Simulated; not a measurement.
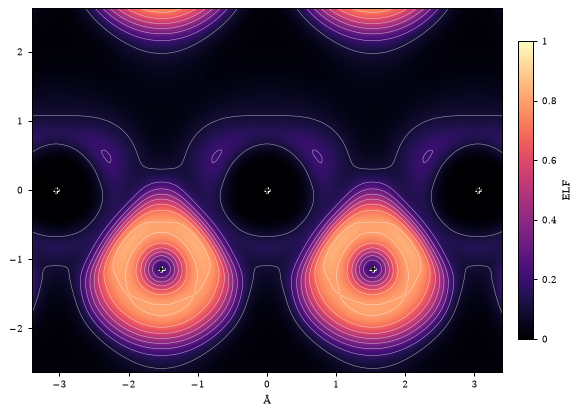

The electron localisation function on a plane through atoms (crosses mark nuclei in the plane).

All numbers below come from DFT, r2SCAN, plane waves, PAW.

Candidates:
A. GaN, a = 4.50 Å, b = 4.50 Å, c = 4.50 Å, α = 90.00°, β = 90.00°, γ = 90.00°. Space group F-43m; started from the zincblende prototype, which need not be the ambient phase.
B. ZnO, a = 3.05 Å, b = 3.05 Å, c = 4.55 Å, α = 90.00°, β = 90.00°, γ = 90.00°. Space group I-4m2; started from the zincblende prototype, which need not be the ambient phase; changed on purpose from its base cell (biaxial xy strain -5.2%); computed pressure about 20 GPa in this cell.

**Which system is this?**

Candidate B: ZnO on the (100) plane of the conventional cell, which holds Zn and O. Zn–O (1.90 Å): the ELF peaks at about 0.85 in the valence shell of O, 0.6 Å from its nucleus, and is about 0.25 at the midpoint: no shared electron pair shows on this line.

Cost: of two timed runs behind this (r2SCAN single point; inputs of 2 atoms), the shorter needed 6.3 s of wall time and the longer 15 s, on 2 to 4 threads (processor not recorded). The program was a development build.
